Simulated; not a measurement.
System: NaScSe₂, space group R-3m, 4 atoms in the primitive cell, relaxed with r2SCAN.

Space group R-3m:H (No. 166). a = 3.927 Å, b = 3.927 Å, c = 20.638 Å, α = 90.00°, β = 90.00°, γ = 120.00°
```tsv
atom	site	symmetry	x	y	z
Na	3a	-3m	0.0000	0.0000	0.0000
Sc	3b	-3m	0.6667	0.3333	0.8333
Se	6c	3m	0.3333	0.6667	0.9065
```

Level of theory: PBE, built-in PAW set, no spin polarisation, no spin-orbit coupling, 8×8×8 k mesh, 420 eV cutoff.

What will the density of states look like?

There is a gap; over the k points computed it is 1.28 eV (indirect; the smallest direct gap on the k mesh is 1.93 eV). Within the window shown, the tallest peak of the filled states lies 1.8 eV under the valence-band top, at about 6 states per eV and cell.

Spin-orbit coupling is left out, which matters for Se. LDA, GGA and most meta-GGA functionals understate gaps. The cell was built by a generator and needn't be a form met in nature.

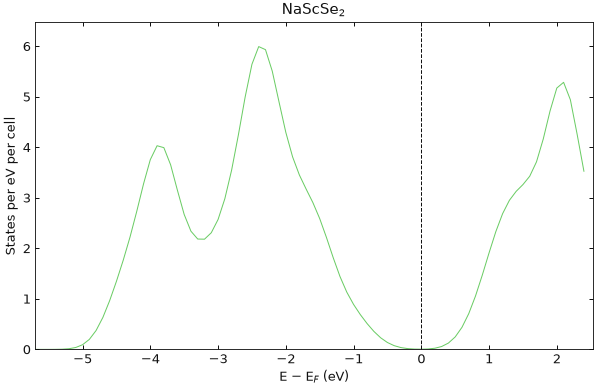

Density of states. Energies are counted from the Fermi level. The DOS curve is built from the levels of the k mesh with Gaussians 0.55 eV wide, which also blur the band edges; ripples of that width can come from the mesh.

Time and hardware: the PBE band structure behind this (4 atoms in its input) took 7.2 s of wall time on 2 threads of Arm Neoverse V2. Launch command: `dft run input.yaml --threads 2 --pin off --max-ram 2211MiB --backend cpu --events-out ev --progress --plain --runs-dir out`. The host was shared, so the time is rough. The program was a development build.
